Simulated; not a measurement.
# Two runs on InAs

System: InAs (P6₃mc, 4 atoms in the cell).
Method of the first run: DFT, r2SCAN, plane waves, PAW, no spin polarisation.

The structure was built on a prototype by a generator. The geometry comes from this level: PBE. Text and figures count atoms from 1; the logs count them from 0 in places.

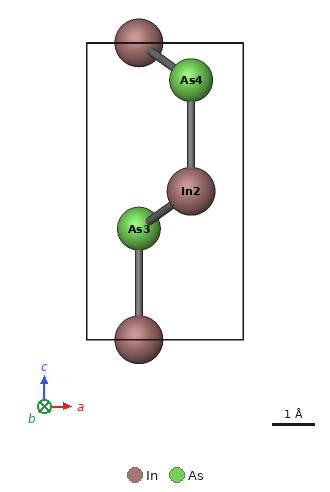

Fig. 1: The structure as given in the input (ball-and-stick view of the cell of the calculation, along the b axis; atoms are numbered from 1 in the order of the input). An atom can appear more than once, as a periodic image. Near neighbours in the periodic cell (some may lie outside the picture): In has 4 As at 2.68 to 2.69 Å; As has 4 In at 2.68 to 2.69 Å.

Input file, the first run:
```yaml
crystal:
  lattice:
    - [4.3674281398, 0.0, 0.0]
    - [-2.1837140699, 3.7823037182, 0.0]
    - [0.0, 0.0, 7.1722674935]
  atoms:
    - { symbol: In, position: [0.3333333333, 0.6666666667, 0.0003110704] }
    - { symbol: In, position: [0.6666666667, 0.3333333333, 0.5003110704] }
    - { symbol: As, position: [0.3333333333, 0.6666666667, 0.3746889296] }
    - { symbol: As, position: [0.6666666667, 0.3333333333, 0.8746889296] }
kpoints:
  mp_grid: { grid: [6, 6, 4] }
hamiltonian:
  xc: r2scan
scf:
  occupations: { method: fermi_dirac, width: 0.02 }
relax:
  f_tol: 0.005
  cell: {}
```

Launched with:
```bash
dft run input.yaml --threads 2 --pin off --max-ram 2211MiB --backend cpu --events-out ev --progress --plain --runs-dir out
```

Hardware: 2 threads of Arm Neoverse V1, 24 GiB of memory available, shared host.

Output, shortened to warnings, some set-up lines, iterations and results (the first run):
```
Basis set: ecut = 500 eV, 3009 PW (Γ), exchange–correlation on 128×128×216 points (64 copies of the dense FFT grid, shifted against one another)
Symmetry: 12 space group operations
k-points: 21 of 144 (time reversal used)
Initial density: superposition of atomic densities (neutral atoms: chi_scale 0, normalization atom), corrected by the library's trained network
[...]
SCF iter   1: F=—  HF=-20954.273716 eV  |F-HF|=—  |Δ(HF+E_count)|=         —  Δρ=5.85e-3  dr2=2.25e-2  dr2_τ=1.32e-2  ethr=1.77e-3  ⟨swp⟩=6.9  Hψ=3172  notcnv=0
SCF iter   2: F=—  HF=-20954.283310 eV  |F-HF|=—  |Δ(HF+E_count)|=   9.59e-3  Δρ=2.38e-3  dr2=4.27e-3  dr2_τ=1.58e-4  ethr=4.02e-5  ⟨swp⟩=3.0  Hψ=1641  notcnv=0  defer=32
SCF iter   3: F=—  HF=-20954.283795 eV  |F-HF|=—  |Δ(HF+E_count)|=   4.84e-4  Δρ=8.44e-4  dr2=8.25e-4  dr2_τ=1.28e-5  ethr=7.63e-6  ⟨swp⟩=3.0  Hψ=1144  notcnv=0  defer=11
SCF iter   4: F=—  HF=-20954.283950 eV  |F-HF|=—  |Δ(HF+E_count)|=   1.55e-4  Δρ=2.13e-4  dr2=6.58e-5  dr2_τ=1.49e-6  ethr=1.47e-6  ⟨swp⟩=2.0  Hψ=1267  notcnv=0  defer=11
SCF iter   5: F=—  HF=-20954.283972 eV  |F-HF|=—  |Δ(HF+E_count)|=   2.19e-5  Δρ=6.62e-5  dr2=6.56e-6  dr2_τ=9.54e-8  ethr=1.17e-7  ⟨swp⟩=2.0  Hψ=1269  notcnv=0  defer=11
[... 32 lines ...]
SCF iter   3: F=—  HF=-20954.312504 eV  |F-HF|=—  |Δ(HF+E_count)|=   1.16e-7  Δρ=2.26e-6  dr2=1.48e-9  dr2_τ=3.99e-10  ethr=5.05e-11  ⟨swp⟩=2.1  Hψ=1092  notcnv=0
SCF iter   4: F=—  HF=-20954.312504 eV  |F-HF|=—  |Δ(HF+E_count)|=   4.19e-9  Δρ=2.05e-7  dr2=7.92e-11  dr2_τ=1.21e-12  ethr=2.64e-12  ⟨swp⟩=2.0  Hψ=1092  notcnv=0
SCF iter   5: F=-20954.312504 eV  HF=-20954.312504 eV  |F-HF|=2.55e-11  |Δ(HF+E_count)|=  7.28e-11  Δρ=9.67e-8  dr2=1.69e-11  dr2_τ=2.89e-13  ethr=1.00e-12  ⟨swp⟩=4.7  …
SCF 5 converged in 5 iterations: F = -20954.312504 eV  dr2 = 1.69e-11
relax step   5: F+E_penalty+E_count = -20954.31250435 eV  Δ(F+E_penalty+E_count) = +3.600e-4 eV  max|allowed force component| = 5.957e-4 eV/Å  Δτ_max = 0.0000 Å  P = -0.010 …
basis re-selected at this cell: Δ(F+E_penalty+E_count) = +3.600e-4 eV, ΔP = -0.003 GPa vs the last step (what re-selecting the basis moved, of the pressure what is left beyond the Pulay correction that the steps carried, after the strain that the cell walked since its last selection, with what the …
SCF converged after 5 iterations
Free energy (F): -20954.312504 eV
Harris-Foulkes:  -20954.312504 eV  (|F-HF|=2.55e-11)
Internal energy: -20954.312393 eV  (E = F + TS)
E sigma→0 (E₀):  -20954.312449 eV
Entropy (-TS):   -0.000111 eV (-0.028 meV/atom)
Fermi energy:    7.338321 eV
--- Per-component energies (eV) ---
  E_band       = -679.927056
  E_kinetic    = 692.077610
  E_local      = -6653.130892  (includes V_loc(G=0)·N_el)
  E_nonlocal   = -603.950680
  E_hartree    = 3215.606708
  E_xc         = -549.343289
  E_vxc        = -380.770968  (∫ρ·V_xc dr)
  E_paw        = -12066.375495  (= ΣΔE_a)
  E_vpaw       = -188.850720  (= ΣTr[D̂ρ^β])
  E_aug_tail   = 0.000001  (compensation charges beyond the density's cutoff)
  E_vtau       = 23.485123  (kinetic-family band-sum trace: ∫τ·v_τ [+ j·A + Jᵃ·Aᵃ] dr)
  E_ewald      = -4988.212633
  E_core_change = -0.983724  (= ΣΔE_core)
  E_smearing   = -0.000111  (= −TS)
  E_closure    = 0.000000  (closes the sum)
  Σ components = -20954.312504   (vs F -20954.312504, Δ=0.00e0)
--- Forces (eV/Å), atoms counted from 1 ---
  atom   1  In     0.00000000    -0.00000000     0.00059549
  atom   2  In    -0.00000000     0.00000000     0.00059549
  atom   3  As     0.00000000    -0.00000000    -0.00059597
  atom   4  As    -0.00000000     0.00000000    -0.00059597
  max |Σ_I F_I| component: 9.55e-7 eV/Å
--- Stress (GPa, compression-positive) ---
       -0.013879      -0.000000      -0.000000
        0.000000      -0.013879       0.000000
       -0.000000       0.000000      -0.001679
  P = ⅓ Tr σ = -0.0098 GPa (-0.098 kbar)
--- Relaxed structure (4 steps of the walk, 4 accepted, 1 SCFs on fresh bases) ---
  F+E_penalty+E_count = -20954.31250435 eV   max|allowed force component| = 5.957e-4 eV/Å   (the final SCF, on the basis selected at the relaxed cell)
  cell:  # Å, volume = 113.9941 Å³
    - [4.3120589440646055, 0.0, 2.854316454918837e-35]
    - [-2.1560294720323028, 3.734352588175851, 3.516662893339889e-35]
    - [0.0, -4.687408806891773e-35, 7.079170184585832]
  atoms:
[...]
```

The input of the second run differs as follows (lines with − go, lines with + come):
```diff
-  xc: r2scan
+  xc: pbesol
```

Predict how the results change.

The total energies belong to different methods, so their difference says nothing on which is more stable or more accurate. The volume per atom goes from 28.50 to 28.21 Å³. The functional changes from r2SCAN to PBEsol. The SCF takes 29 iterations over all geometry steps against 32. The default cutoff goes from 500 to 420 eV with the change. On the same kind of shared host the second run took about 0.42 times as long.

Output, shortened to warnings, some set-up lines, iterations and results (the second run):
```
Basis set: ecut = 420 eV, 2309 PW (Γ), exchange–correlation on 60×60×96 points (8 copies of the dense FFT grid, shifted against one another)
Symmetry: 12 space group operations
k-points: 21 of 144 (time reversal used)
Initial density: superposition of atomic densities (neutral atoms: chi_scale 0, normalization atom), corrected by the library's trained network
[...]
SCF iter   1: F=—  HF=-20677.576156 eV  |F-HF|=—  |Δ(HF+E_count)|=         —  Δρ=3.99e-3  dr2=3.26e-2  ethr=1.77e-3  ⟨swp⟩=6.9  Hψ=2948  notcnv=0
SCF iter   2: F=—  HF=-20677.563604 eV  |F-HF|=—  |Δ(HF+E_count)|=   1.26e-2  Δρ=1.93e-3  dr2=6.20e-3  ethr=5.82e-5  ⟨swp⟩=2.7  Hψ=1348  notcnv=0  defer=31
SCF iter   3: F=—  HF=-20677.562229 eV  |F-HF|=—  |Δ(HF+E_count)|=   1.37e-3  Δρ=5.51e-4  dr2=5.55e-4  ethr=1.11e-5  ⟨swp⟩=2.0  Hψ=1156  notcnv=0  defer=31
SCF iter   4: F=—  HF=-20677.562253 eV  |F-HF|=—  |Δ(HF+E_count)|=   2.40e-5  Δρ=2.74e-4  dr2=1.19e-4  ethr=9.92e-7  ⟨swp⟩=2.9  Hψ=1269  notcnv=0  defer=31
SCF iter   5: F=—  HF=-20677.562345 eV  |F-HF|=—  |Δ(HF+E_count)|=   9.24e-5  Δρ=9.72e-5  dr2=9.23e-6  ethr=2.12e-7  ⟨swp⟩=2.0  Hψ=1062  notcnv=0  defer=31
[... 29 lines ...]
SCF iter   4: F=—  HF=-20677.606951 eV  |F-HF|=—  |Δ(HF+E_count)|=   6.49e-9  Δρ=1.21e-6  dr2=1.45e-9  ethr=4.73e-11  ⟨swp⟩=2.0  Hψ=1292  notcnv=0
SCF iter   5: F=—  HF=-20677.606951 eV  |F-HF|=—  |Δ(HF+E_count)|=  4.44e-10  Δρ=3.76e-7  dr2=2.71e-10  ethr=2.59e-12  ⟨swp⟩=2.0  Hψ=1303  notcnv=0
SCF iter   6: F=-20677.606951 eV  HF=-20677.606951 eV  |F-HF|=7.28e-12  |Δ(HF+E_count)|=  2.76e-10  Δρ=8.11e-8  dr2=1.15e-11  ethr=1.00e-12  ⟨swp⟩=3.0  Hψ=2540  notcnv=0
SCF 5 converged in 6 iterations: F = -20677.606951 eV  dr2 = 1.15e-11
relax step   5: F+E_penalty+E_count = -20677.60695077 eV  Δ(F+E_penalty+E_count) = +9.792e-4 eV  max|allowed force component| = 4.926e-4 eV/Å  Δτ_max = 0.0000 Å  P = -0.009 …
basis re-selected at this cell: Δ(F+E_penalty+E_count) = +9.792e-4 eV, ΔP = -0.001 GPa vs the last step (what re-selecting the basis moved, of the pressure what is left beyond the Pulay correction that the steps carried, after the strain that the cell walked since its last selection, with what the …
SCF converged after 6 iterations
Free energy (F): -20677.606951 eV
Harris-Foulkes:  -20677.606951 eV  (|F-HF|=7.28e-12)
Internal energy: -20677.606553 eV  (E = F + TS)
E sigma→0 (E₀):  -20677.606752 eV
Entropy (-TS):   -0.000398 eV (-0.099 meV/atom)
Fermi energy:    7.492541 eV
--- Per-component energies (eV) ---
  E_band       = -644.045961
  E_kinetic    = 693.496212
  E_local      = -6624.830348  (includes V_loc(G=0)·N_el)
  E_nonlocal   = -599.479330
  E_hartree    = 3194.966013
  E_xc         = -583.610399
  E_vxc        = -357.435717  (∫ρ·V_xc dr)
  E_paw        = -11755.491332  (= ΣΔE_a)
  E_vpaw       = -145.728627  (= ΣTr[D̂ρ^β])
  E_aug_tail   = 0.000068  (compensation charges beyond the density's cutoff)
  E_ewald      = -5005.062099
  E_core_change = 2.404662  (= ΣΔE_core)
  E_smearing   = -0.000398  (= −TS)
  E_closure    = 0.000000  (closes the sum)
  Σ components = -20677.606951   (vs F -20677.606951, Δ=0.00e0)
--- Forces (eV/Å), atoms counted from 1 ---
  atom   1  In     0.00000000     0.00000000     0.00049256
  atom   2  In     0.00000000    -0.00000000     0.00049256
  atom   3  As     0.00000000     0.00000000    -0.00049255
  atom   4  As    -0.00000000    -0.00000000    -0.00049255
  max |Σ_I F_I| component: 1.94e-8 eV/Å
--- Stress (GPa, compression-positive) ---
       -0.009331       0.000000       0.000000
        0.000000      -0.009331      -0.000000
        0.000000      -0.000000      -0.007105
  P = ⅓ Tr σ = -0.0086 GPa (-0.086 kbar)
--- Relaxed structure (4 steps of the walk, 4 accepted, 1 SCFs on fresh bases) ---
  F+E_penalty+E_count = -20677.60695077 eV   max|allowed force component| = 4.926e-4 eV/Å   (the final SCF, on the basis selected at the relaxed cell)
  cell:  # Å, volume = 112.8485 Å³
    - [4.297424330236147, 0.0, 0.0]
    - [-2.1487121651180736, 3.7216786408258304, 0.0]
    - [0.0, -1.8749635227567092e-34, 7.05583855961694]
  atoms:
    - { symbol: In, position: [0.3333333333333333, 0.6666666666666666, 0.0003159774716511687] }
[...]
```

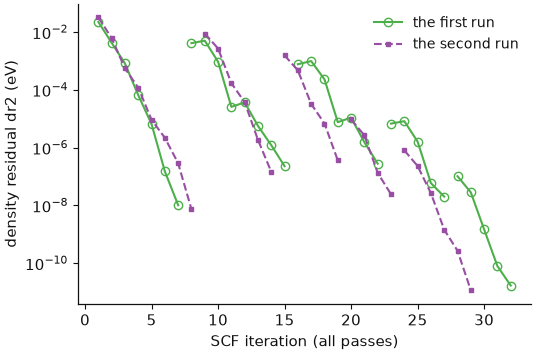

Fig. 2: Convergence of the two runs: density residual dr2 against the SCF iteration. A break in a curve parts two SCF passes. The first run takes 32 iterations in all, and the second run takes 29.

The two runs side by side:

| quantity | the first run | the second run |
| --- | --- | --- |
| outcome | converged | converged |
| free energy per atom (eV) | −5238.5781 | −5169.4017 |
| pressure (GPa) | −0.01 | −0.01 |
| volume per atom (Å³) | 28.50 | 28.21 |
| largest force (eV/Å) | 0.001 | 0.000 |
| SCF iterations | 32 | 29 |
| irreducible k-points | 21 | 21 |
| wall time (shared host) | 42 s | 18 s |
